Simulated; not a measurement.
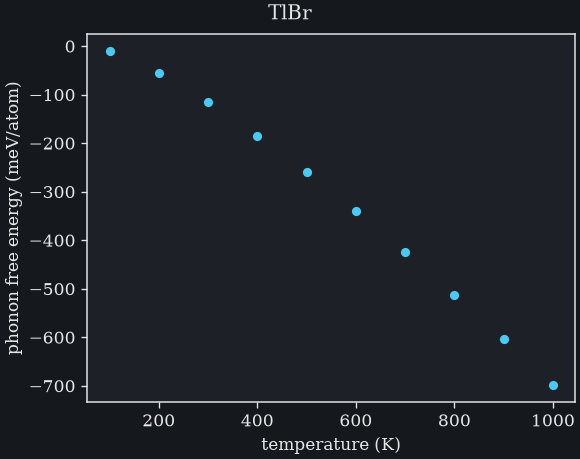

The picture above shows the phonon free energy against temperature for TlBr, space group Pm-3m (No. 221) (cell built by us, not taken from a database).

Structure:
```xyz
2
Lattice="3.9145 0.0000 0.0000 0.0000 3.9145 0.0000 0.0000 0.0000 3.9145" Properties=species:S:1:pos:R:3 pbc="T T T"
Tl    0.0000    0.0000    0.0000
Br    1.9572    1.9572    1.9572
```

How it was computed, with an electronic-structure code: plane-wave density functional theory, PAW datasets, Gaussian smearing 0.05 eV: harmonic lattice thermodynamics at fixed volume from displacements in the supercell given. Level: PBEsol, no spin polarisation.

- PAW set: soft_2
- wave cutoff: 420 eV
- k mesh of unit cell: 6×6×6
- supercell: (2, 2, 2)

Question: Read off the course of the phonon free energy.

Answer: It falls from −10 meV/atom at temperature 100 K to −699 meV/atom at 1000 K.

Question: What does the calculation give for the zero point phonon energy?

Answer: 9.69 meV/atom.

Cost: the PBEsol phonon run behind this took 21 s on 4 threads of Arm Neoverse V1, with a peak memory of 1.2 GiB. Launch command: `dft run input.yaml --threads 4 --pin off --max-ram 8192MiB --backend cpu --events-out ev --progress --plain --runs-dir out`. The host was shared, and the program was a development build.
